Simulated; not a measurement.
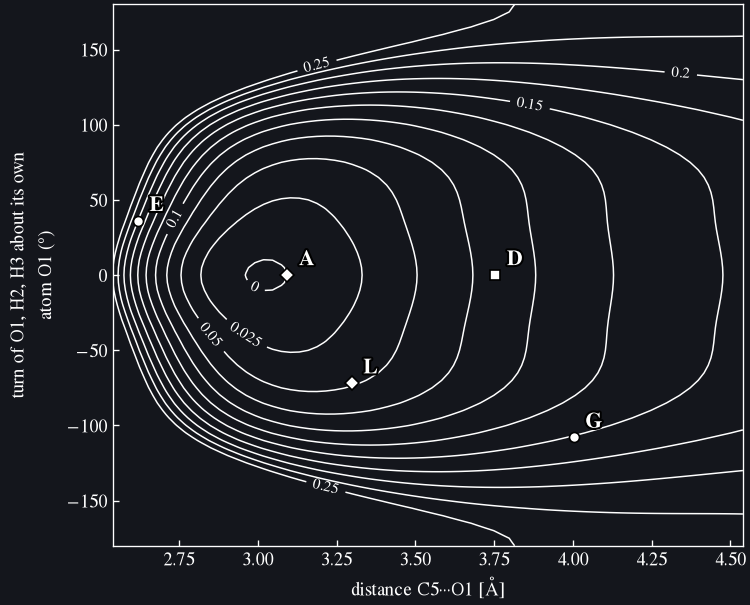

The pair H₂O···CHF₃. 
- The turn is about an axis along (−0.08, −0.99, 0.06) in the frame of the relaxed pair, normal to the line between the partners.
- Coordinates scanned: (1) distance C5···O1; (2) turn of O1, H2, H3 about its own atom O1.
- Grid: 11 × 10 points.
- Points are written as (first, second).
- Energies: eV, counted from the lowest grid point.
- Method: RKS BHLYP-D4/def2-SVPD.

The picture shows contour lines labelled in eV (none above 0.25), lettered points. Between grid points the surface is interpolated.

### Is A the lowest point of the computed grid?

Yes. A, at (3.094 Å, 0°), has the lowest energy of the grid.

### What kind of point is each of A, D, E, G: minimum, saddle, maximum or slope?

A: minimum; D: on a slope; E: on a slope; G: on a slope. (In these two coordinates alone; a stationary point may lie a little off the grid point.)

### Rank the lettered points by energy, lowest first.

A (0.000 eV), L (0.048 eV), D (0.084 eV), G (0.151 eV), E (0.200 eV).

Cost: the run behind this (8 atoms in its input) took 9.3 min (wall time) on one thread of Arm Neoverse V2. Launch command: `dft run input.yaml --threads 1 --pin off --max-ram 2560MiB --backend cpu --events-out ev --progress --plain --runs-dir out`. The host was shared with other jobs. The program was a development build.
